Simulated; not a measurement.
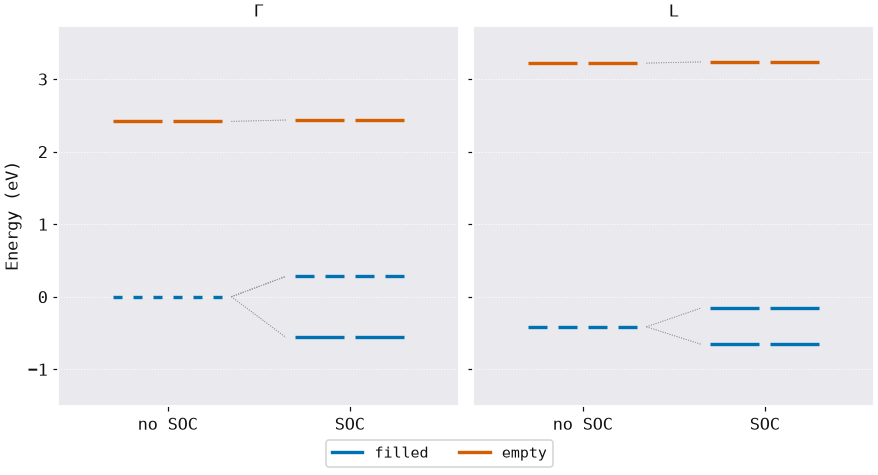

Levels at Γ and L, each bar one state with spin counted. Zero is the valence top without spin-orbit coupling, and the two sets are aligned on the mean of the six top valence states at Γ.

System: zincblende MgTe, space group F-43m, 2 atoms in the primitive cell, relaxed with r2SCAN; cubic a = 6.466 Å. Run without spin-orbit coupling: PBE, built-in PAW set, 8×8×8 k mesh, 420 eV cutoff, Fermi-Dirac smearing of 0.02 eV. Run with it: PBE, built-in PAW set, 8×8×8 k mesh, 420 eV cutoff, fixed occupations. Neither carries moments.

How does spin-orbit coupling split the valence top at Γ?

Answer. The threefold valence top at Γ (six states with spin) splits into a fourfold level on top and a twofold one 0.84 eV below it, the split-off level.

What happens to the direct gaps?

Answer. The vertical gap goes from 2.42 to 2.15 eV at Γ and from 3.63 to 3.39 eV at L. A third of the splitting is 0.28 eV, which accounts for the change at Γ: the fourfold level rises by about that much.

And the smallest gap over all k points computed?

Answer. It narrows from 2.42 eV (valence top at Γ, conduction bottom at Γ) to 2.15 eV.

LDA, GGA and most meta-GGA functionals understate gaps. The usual form of MgTe is wurtzite or NiAs-type.

Timing: of two timed runs behind this (inputs of 2 atoms), the shorter took 1.7 s of wall time and the longer 9.4 s, on 2 threads of Arm Neoverse V2. For example: PBE single point, 1.7 s. Launch command: `dft run input.yaml --threads 2 --pin off --max-ram 2211MiB --backend cpu --events-out ev --progress --plain --runs-dir out`. The hosts were shared, and the program was a development build.
